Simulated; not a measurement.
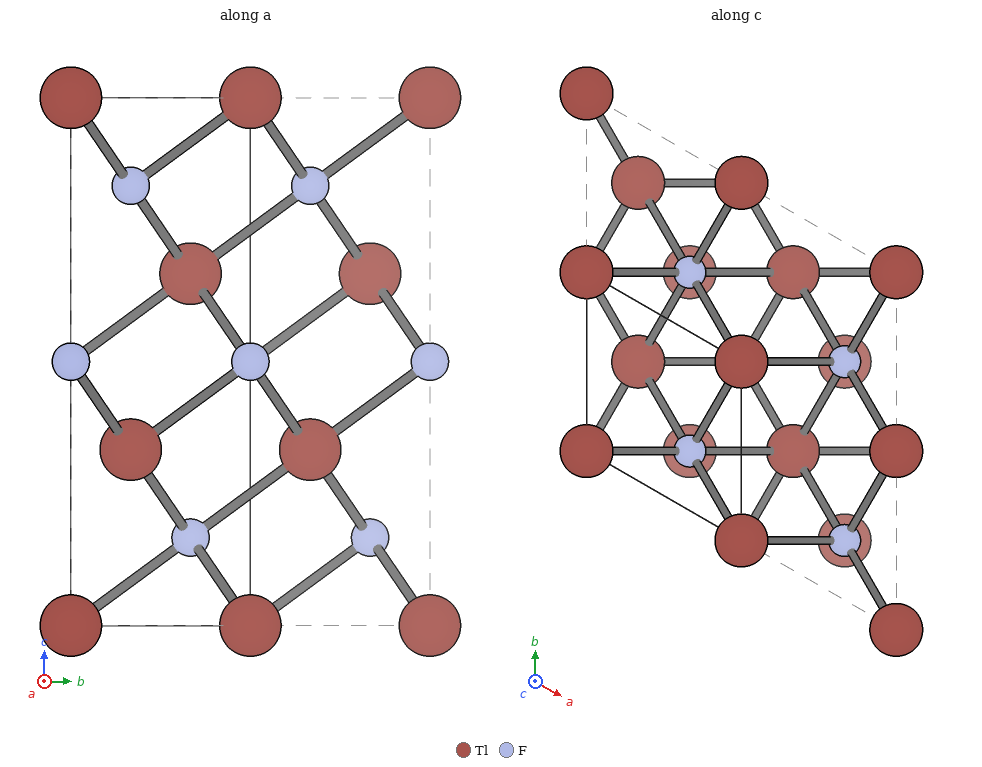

The figure gives a ball-and-stick picture of the atoms, viewed along the a axis and along the c axis. The solid frame is a single conventional unit cell within a 2×2×1 block.

TlF, space group R-3m (No. 166), a = 3.94 Å, b = 3.94 Å, c = 10.02 Å, α = 90.00°, β = 90.00°, γ = 120.00°.

Calculation details: unnamed code, DFT, r2SCAN, plane waves, PAW; a basis cut at 500 eV, k-points about 0.24 Å⁻¹ apart, no spin polarisation.

Is it conducting or gapped at this level?

Answer. A semiconductor at this level, with a gap of 2.47 eV, direct.

What is the computed pressure?

Answer. The computed pressure is -1.4 GPa (stretched: it would shrink).

Starting structure: a structure type filled with these elements by a generator (whether the compound takes this form wasn't checked). The cell was then strained or its atoms displaced on purpose. A calculation with the program used it as input.

Time and hardware: the r2SCAN single point behind this (2 atoms in its input) took 3.9 s (wall time) on 4 threads of Arm Neoverse N1, with a peak memory of 0.52 GiB. The host was shared, so the time is rough. The program was a development build.
